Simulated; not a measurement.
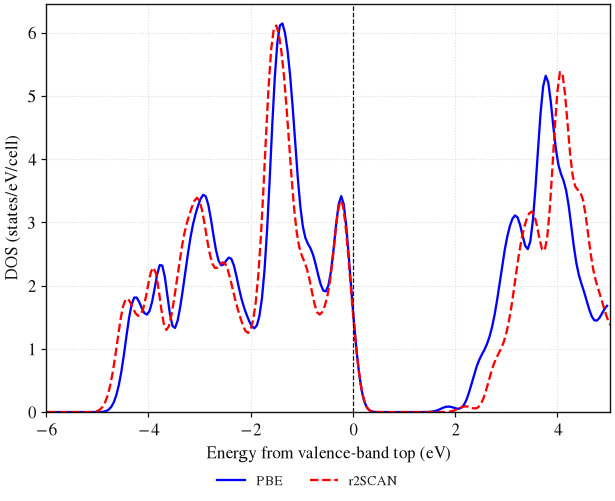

Total densities of states of KBiS₂, space group R-3m (No. 166), 4 atoms in the cell, biaxial (xy) strain −4.8%, by two methods on the same cell. The curves are built from the levels of the k mesh with Gaussians 0.3 eV wide, which also blur the band edges. Each is counted from its own valence-band top.

**What changes from one method to the other?**

PBE gives a gap of 1.78 eV and r2SCAN gives a gap of 2.13 eV.

Settings. PBE: DFT, PBE, plane waves, PAW, no spin polarisation, 8×8×8 k mesh, 420 eV cutoff. r2SCAN: DFT, r2SCAN, plane waves, PAW, no spin polarisation, 8×8×8 k mesh, 500 eV cutoff.

Spin-orbit coupling is left out, which matters for Bi.

Wall time of the runs with 4 atoms in the input: PBE single point, 5 s; r2SCAN single point, 14 s. They ran on 4 threads (processor not recorded). The times give a sense of scale, and aren't a controlled comparison. The program was a development build.
